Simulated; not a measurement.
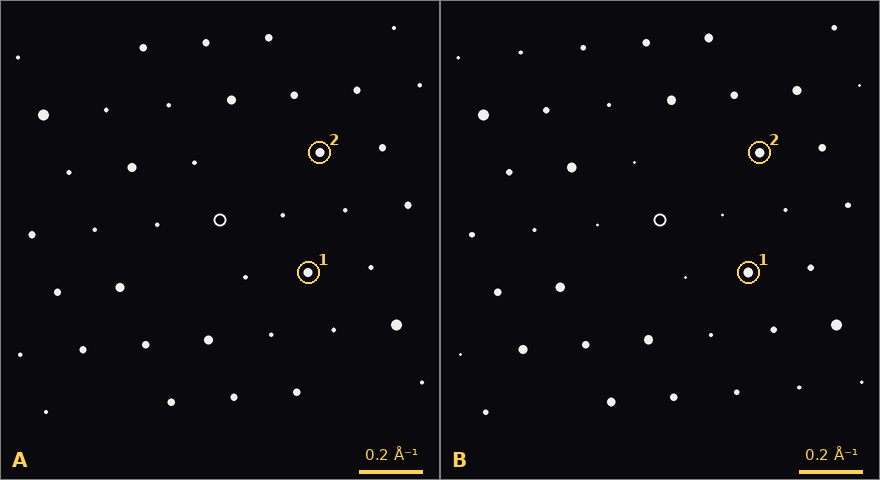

Kinematic electron diffraction patterns (300 kV, B = 0.5 Å², same scale) along [001] of the run's own cell, for the start and the end of one relaxation of Al2CdO4 with DFT, PAW plane waves, pbe. k mesh 5×5×5. The start is a generated model structure, and the relaxation ends in the nearest stationary point of its symmetry, not necessarily the ground state. Spot 1 is -1 1 0 and spot 2 is -2 -1 0 in both.

Start structure:

```yaml
crystal:
  lattice:
    - [0.00000, 4.27644, 4.27644]
    - [4.27644, 0.00000, 4.27644]
    - [4.27644, 4.27644, 0.00000]
  atoms:
    - { symbol: Cd, position: [0.00000, 0.00000, 0.00000] }
    - { symbol: Cd, position: [0.25000, 0.25000, 0.25000] }
    - { symbol: Al, position: [0.62500, 0.62500, 0.62500] }
    - { symbol: Al, position: [0.12500, 0.62500, 0.62500] }
    - { symbol: Al, position: [0.62500, 0.62500, 0.12500] }
    - { symbol: Al, position: [0.62500, 0.12500, 0.62500] }
    - { symbol: O, position: [0.37500, 0.37500, 0.37500] }
    - { symbol: O, position: [0.37500, 0.87500, 0.87500] }
    - { symbol: O, position: [0.37500, 0.37500, 0.87500] }
    - { symbol: O, position: [0.87500, 0.37500, 0.87500] }
    - { symbol: O, position: [0.87500, 0.37500, 0.37500] }
    - { symbol: O, position: [0.87500, 0.87500, 0.87500] }
    - { symbol: O, position: [0.37500, 0.87500, 0.37500] }
    - { symbol: O, position: [0.87500, 0.87500, 0.37500] }
```

**Which pattern belongs to the start structure, and which to the relaxed one?**

A is the start: its cell gives d(1) = 3.024 Å, d(2) = 2.579 Å and an angle of 64.8°. The spot positions hardly differ, so the intensities decide: those computed from the start structure match A, and B is the relaxed structure.

**Name reflections whose intensity changes strongly on relaxation.**

2 -1 0 goes from 2.5 to 11 % of the strongest spot.

**What did the relaxation do to the structure and the energy?**

The cell was held fixed; with the mean shift removed, the atoms moved by up to 0.30 Å relative to the cell; the space group stayed Fd-3m (No. 227); the free energy fell by 850 meV an atom.

Cost: the run behind this (14 atoms in its input) needed 61 s of wall time on 2 threads of Arm Neoverse V2. Command: `dft run input.yaml --threads 2 --pin off --max-ram 3584MiB --backend cpu --events-out ev --progress --plain --runs-dir out`. The host was shared with other jobs. The program was a development build.
